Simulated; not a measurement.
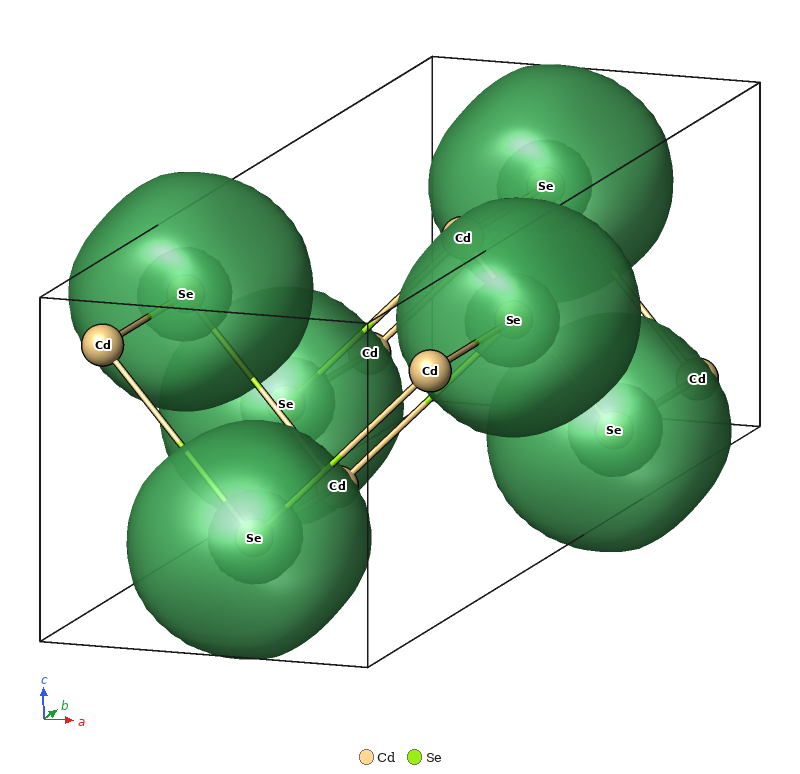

*CdSe. Isosurface of the ELF at 0.6 (green), seen slightly off an axis. Only the valence region is drawn (cores and ρ < 0.01 e/Å³ removed). Sticks mark near contacts.*

Space group Cmcm (the run itself found C2/m); a cell that goes back to a database of computed crystals (as listed there, or changed since), not necessarily the ambient phase; started from the InSe-12 prototype, which need not be the ambient phase.

Theory: DFT, r2SCAN+rVV10, plane waves, PAW.

Input

```
crystal:
  lattice:
    - [6.339417294, -1.9393979104, 1.3208730178]
    - [6.339417294, 1.9393979104, 1.3208730178]
    - [-0.801920651, 0.0, 3.8490293589]
  atoms:
    - { symbol: Cd, position: [0.1594407197, 0.1594407197, 1.2499981447] }
    - { symbol: Cd, position: [0.8405592803, 0.8405592803, -0.2499981447] }
    - { symbol: Se, position: [0.3718281809, 0.3718281809, 0.2500086649] }
    - { symbol: Se, position: [0.6281718191, 0.6281718191, 0.7499913351] }
kpoints:
  mp_grid: { grid: [8, 8, 8] }
  band_path:
    path:
      - [0.0, 0.0, 0.0]
      - [0.5, 0.5, 4.4044e-06]
      - [0.272424294, 0.727575706, 4.4044e-06]
      - [-0.272424294, 0.272424294, 0.0]
      - [0.0, 0.0, -0.4999999999]
      - [-0.272424294, 0.272424294, -0.4999999999]
      - [0.272424294, 0.727575706, -0.4999955955]
      - [0.5, 0.5, -0.4999955955]
      - [0.0, 0.5, 2.2022e-06]
    npoints: 1
hamiltonian:
  xc: r2scan
  dispersion: rvv10
scf:
  occupations: { method: fermi_dirac, width: 0.03 }
  n_extra_bands: 5
output:
  forces: true
  stress: true
  eigenvalues: true
  write_density: true
  write_potential: true
  elf: true
  volumetric_format: npy
```

Run with:

```sh
dft run input.yaml --threads 2 --pin off --max-ram 2211MiB --backend cpu --events-out ev --progress --plain --runs-dir out
```

Below, planes, directions and counts refer to the conventional cell (a = 3.88 Å, b = 12.95 Å, c = 3.93 Å, α = 90.00°, β = 90.00°, γ = 90.00°).

Where are the electrons localised?

The ELF exceeds this value in four regions wrapped around Se (the valence shell of each), counted in one cell of 8 atoms. Any copies at cell faces, edges or corners count once.

Values along some short contacts:
Cd–Se (2.75 Å): the ELF is about 0.40 at the midpoint and 0.15 at its lowest between the atoms. Cd–Se (2.79 Å): the ELF is about 0.35 at the midpoint and 0.15 at its lowest between the atoms.

Timing: the r2SCAN+rVV10 single point behind this (4 atoms in its input) took 1.8 min of wall time on 2 threads of Intel Xeon at 2.5 GHz (Skylake/Cascade Lake), with a peak memory of 1.4 GiB. The host was shared, and the program was a development build.
